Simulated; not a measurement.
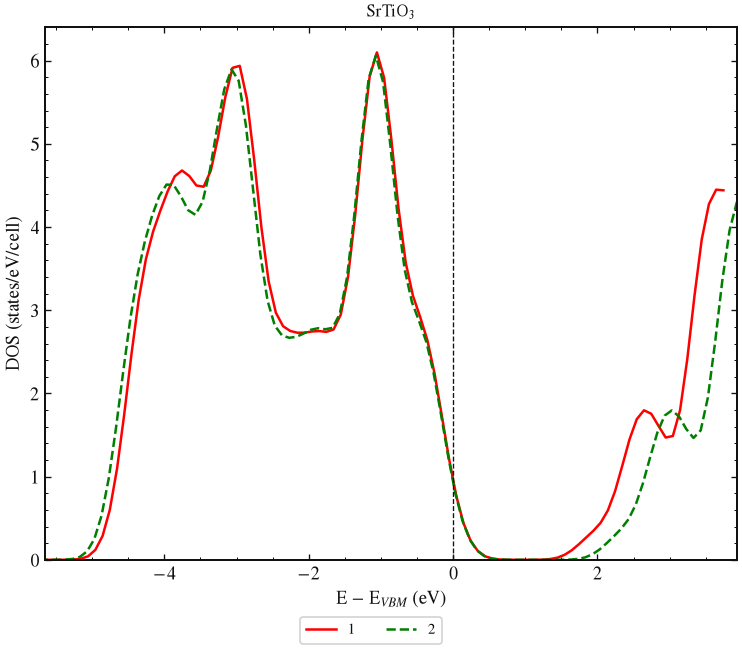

Total densities of states of cubic perovskite-type SrTiO3, space group Pm-3m, 5 atoms in the cell, relaxed with r2SCAN (cubic a = 3.907 Å), by two methods on the same cell. The DOS curves are built from the levels of the k mesh with Gaussians 0.55 eV wide, which also blur the band edges; ripples of that width can come from the mesh. Each is counted from its own valence-band top.

### Which curve is which? The methods: r2SCAN, PBE.

1 is PBE; 2 is r2SCAN. PBE gives a gap of 1.88 eV and r2SCAN gives a gap of 2.26 eV.

Settings. PBE: built-in PAW set, no spin polarisation, no spin-orbit coupling, 6×6×6 k mesh, 420 eV cutoff, Fermi-Dirac smearing of 0.02 eV. r2SCAN: built-in PAW set, no spin polarisation, no spin-orbit coupling, 6×6×6 k mesh, 500 eV cutoff, fixed occupations.

Gaps are the smallest over all k points computed. The cell is at 0 GPa in r2SCAN and 4 GPa in PBE. LDA, GGA and most meta-GGA functionals understate gaps. The cell was built by a generator and needn't be a form met in nature. r2SCAN: the PAW data sets were made with another functional.

Wall-clock times with 5 atoms in the input: PBE single point, 1 s on 2 threads of AMD EPYC 7R13 (Zen 3); r2SCAN single point, 4 s on 4 threads of Arm Neoverse N1. This isn't a like-for-like benchmark. The hosts were shared, so the times are rough. The program was a development build.
